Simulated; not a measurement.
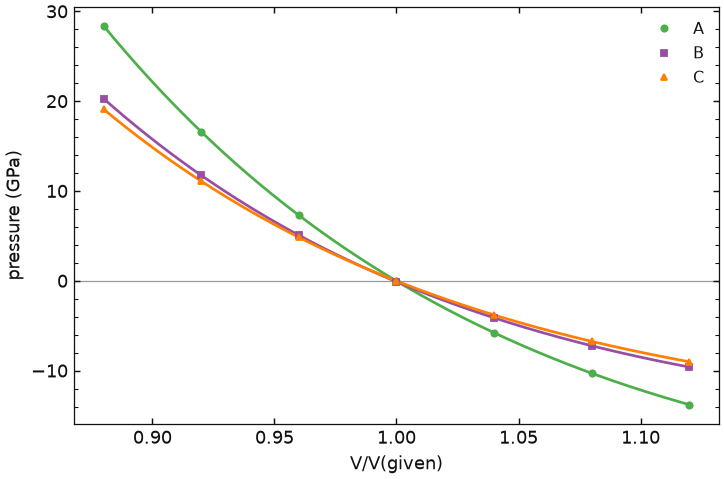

Plotted: pressure against V/V(given), with one curve for each functional, for Rh (space group Fd-3m). The labels are replaced by letters. In alphabetical order the cases are: BLYP; LDA; RPBE.

Calculation: plane-wave DFT, scalar-relativistic PAW made under PBE with cores redone for the functional, no dispersion; the given relaxed cell is scaled uniformly, energy at zero smearing counts from the unscaled cell, pressure at the given Fermi-Dirac smearing is positive in compression. All runs: no spin polarisation.

```tsv
setting	value
wave cutoff	420 eV
smearing width	0.1 eV
k mesh	11×11×11
```

Question: Which letter stands for which functional?

Answer: A: LDA; B: RPBE; C: BLYP.

Time and hardware: 21 timed runs behind this (inputs of 2 atoms) needed 1 to 2.4 s of wall time each (median 1.3 s), on 2 threads of Arm Neoverse V1 (where recorded). Some hosts were shared with other jobs. The program was a development build.
